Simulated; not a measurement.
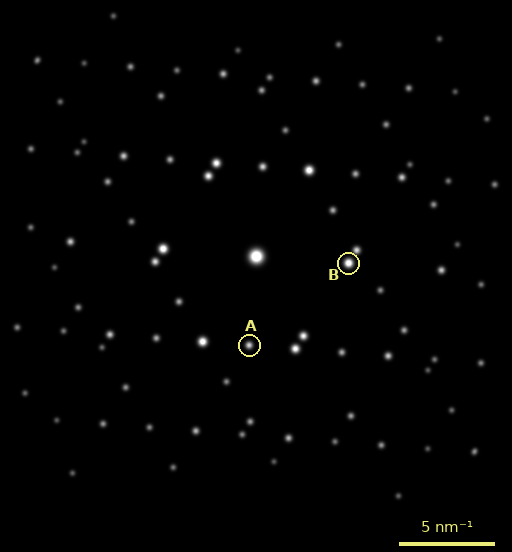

The pattern is a kinematic simulation for 200 kV electrons (no multiple scattering; isotropic B = 0.5 Å²). Two individuals of a reflection twin are superposed (a geometric construction: whether this twin forms is not tested; the second individual is smaller and so fainter). Crystal: Ni, space group P6_3/mmc (No. 194), a = 2.446 Å, c = 4.077 Å (hexagonal axes), zone axis [100]. Structure: the geometry relaxed at fixed volume with DFT r2SCAN, scalar-relativistic, plane waves, PAW; the starting structure was generated, so it need not be a known form of this composition.

In the first individual spot A is 0 -1 0 and spot B is 0 0 -2.

On which plane is the crystal twinned?

(01-1). The spot positions of the combined pattern are mirror-symmetric about the row through 0 1 -1 (d = 1.880 Å), which both individuals share, while a single individual has only symmetry 2mm without that mirror line. Friedel's law adds a mirror line at right angles, along which no low-index reflection lies.

Which other reflections coincide?

Within the frame only the reflections of the common row coincide.

Timing: the r2SCAN fixed-volume relaxation behind this (2 atoms in its input) took 95 s of wall time on 2 threads (processor not recorded). The program was a development build.
